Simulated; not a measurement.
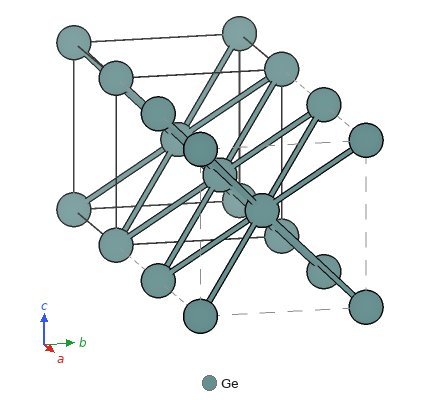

The structure; the drawing may span several cells.

Given this structure, the geometry relaxed with DFT, revPBE, plane waves (420 eV) with PAW, scalar-relativistic; the starting structure was generated, so it need not be a known form of this composition, written in its standard cell:

```cif
data_structure
_symmetry_space_group_name_H-M 'P 1'
_symmetry_Int_Tables_number 1
_cell_length_a 3.4023
_cell_length_b 3.4023
_cell_length_c 3.4023
_cell_angle_alpha 90.000
_cell_angle_beta 90.000
_cell_angle_gamma 90.000
_cell_volume 39.38
loop_
_atom_site_label
_atom_site_type_symbol
_atom_site_fract_x
_atom_site_fract_y
_atom_site_fract_z
_atom_site_occupancy
Ge1 Ge 0.00000 0.00000 0.00000 1
Ge2 Ge 0.50000 0.50000 0.50000 1
```

Predict the [110] zone-axis pattern (200 kV, kinematic, B = 0.3 Å²).

Answer. The spots form a rectangular net whose two shortest vectors correspond to d = 2.41 Å and 1.70 Å, 90.0° apart. They are 1 -1 0 and 0 0 2. The pattern has symmetry 2mm. The lattice centring (I) removes all reflections that break h + k + l = 2n.

Strongest reflections with d > 0.80 Å, one of each family (|F|² from tabulated Gaussian fits of the electron scattering factors, times a small damping for the curvature of the Ewald sphere):

| hkl | d (Å) | I (strongest = 100) |
| --- | --- | --- |
| 1 -1 0 | 2.406 | 100 |
| 0 0 2 | 1.701 | 50 |
| 1 -1 2 | 1.389 | 32 |
| 2 -2 0 | 1.203 | 23 |
| 2 -2 2 | 0.982 | 14 |
| 0 0 4 | 0.851 | 9 |

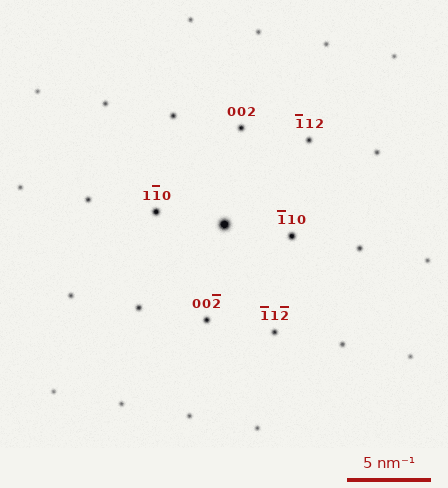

Calculated pattern, seen from the source side with [110] pointing towards the source.

The revPBE relaxation behind this took 1.8 s of wall time on 2 threads (processor not recorded). The program was a development build.
